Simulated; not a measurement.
AlAs (space group P6_3mc, No. 186). Coordinates: the end point of a relaxation with DFT, r2SCAN, plane waves, PAW; the starting structure was generated, so it need not be a known form of this composition.

```cif
data_structure
_symmetry_space_group_name_H-M 'P6_3mc'
_symmetry_Int_Tables_number 186
_cell_length_a 4.0070
_cell_length_b 4.0070
_cell_length_c 6.5841
_cell_angle_alpha 90.000
_cell_angle_beta 90.000
_cell_angle_gamma 120.000
_cell_volume 91.55
loop_
_atom_site_label
_atom_site_type_symbol
_atom_site_symmetry_multiplicity
_atom_site_Wyckoff_symbol
_atom_site_fract_x
_atom_site_fract_y
_atom_site_fract_z
_atom_site_occupancy
Al1 Al 2 b 0.33333 0.66667 0.00026 1
As1 As 2 b 0.33333 0.66667 0.37474 1
```

Bonds are taken as Al–As below 2.8 Å. The graph is simplified in the usual way: terminal and isolated atoms are pruned, two-connected atoms become edges.

Derive the underlying net.

The result is a uninodal 4-connected, three-periodic net: Al and As are 4-connected nodes. It is the lon net, known from lonsdaleite, wurtzite and tridymite. It is a single net, without interpenetration.

```csv
node,links,point symbol,coordination sequence
Al and As,4,6⁶,4 12 25 44
```

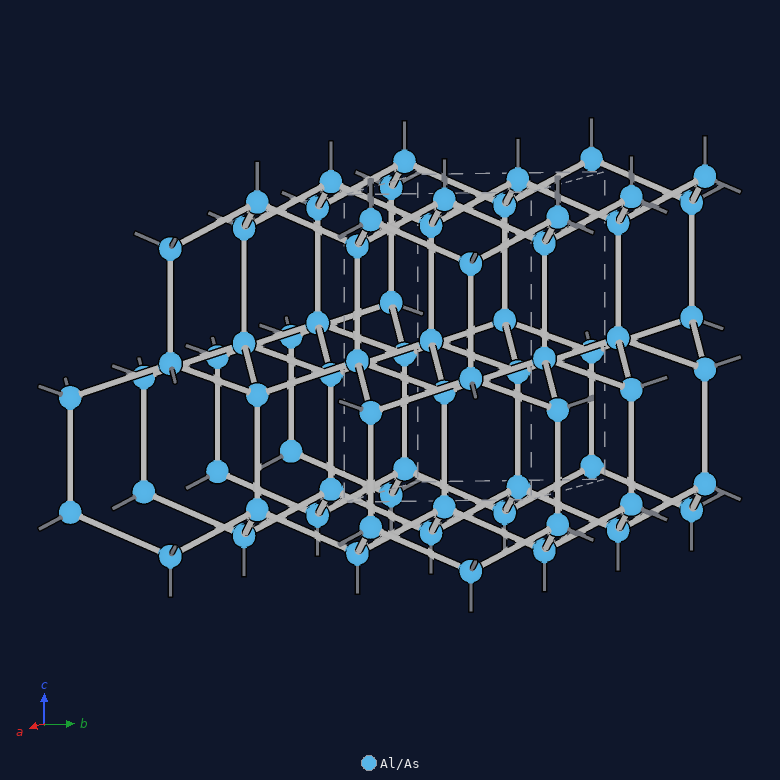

Nodes are coloured by topological kind. Short stubs are edges that leave the cut-out.

The r2SCAN relaxation behind this (4 atoms in its input) took 16 s of wall time on 2 threads (processor not recorded). The program was a development build.
